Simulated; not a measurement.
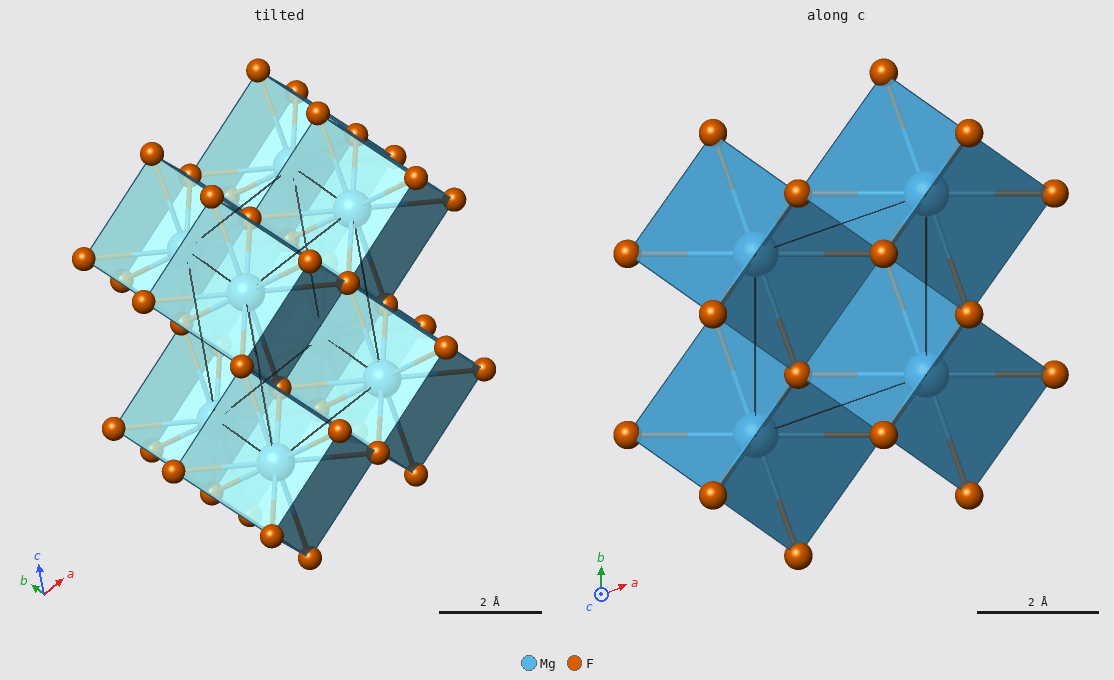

This polyhedral model is shown slightly off an axis and along the c axis. The simulation cell is outlined; an atom on or near a face, edge or corner is repeated at each equivalent position. A few atoms beyond the faces are included.

Here is the input:
```yaml
crystal:
  lattice:
    - [0.0, 2.4613375094, 2.4613375094]
    - [2.4613375094, 0.0, 2.4613375094]
    - [2.4613375094, 2.4613375094, 0.0]
  atoms:
    - { symbol: Mg, position: [0.0, 0.0, 0.0] }
    - { symbol: F, position: [0.25, 0.25, 0.25] }
    - { symbol: F, position: [0.75, 0.75, 0.75] }
  host: atoms
kpoints:
  mp_grid: { grid: [6, 6, 6] }
  band_path:
    path:
      - [0.0, 0.0, 0.0]
      - [0.5, 0.0, 0.5]
      - [0.625, 0.25, 0.625]
      - [0.375, 0.375, 0.75]
      - [0.5, 0.5, 0.5]
      - [0.5, 0.25, 0.75]
      - [0.0, 0.5, 0.5]
    npoints: 1
hamiltonian:
  xc:
    exchange: pbe
    correlation: pbe
    exx: { coeff: inverse_dielectric }
scf:
  occupations: { method: fixed }
  n_extra_bands: 4
output:
  forces: true
  stress: true
  eigenvalues: true
```
Run as:
```sh
dft run input.yaml --threads 2 --pin off --max-ram 2211MiB --backend cpu --events-out ev --progress --plain --runs-dir out
```

Results below were computed with an electronic-structure code, DFT, dielectric-dependent PBE0 (fraction 1/eps_inf of PBE), plane waves, PAW; the settings were a kinetic-energy cutoff of 420 eV, k-point mesh 6×6×6, no spin polarisation.

How large a gap does the method give, if there is one?

Answer. An insulator at this level, with a gap of 12.11 eV, indirect; the smallest direct gap is 12.84 eV.

Give the pressure and its sign.

Answer. The computed pressure is -2.9 GPa (stretched: it would shrink).

The structure was taken from a structure type filled with these elements by a generator (whether the compound takes this form wasn't checked). Earlier steps of the study may have refined or changed the cell and positions. It went into a calculation with the program.

Cost: the run behind this (3 atoms in its input) took 31 s of wall time on 2 threads of Arm Neoverse V1, with a peak memory of 0.82 GiB. The machine was shared with other jobs. The program was a development build.
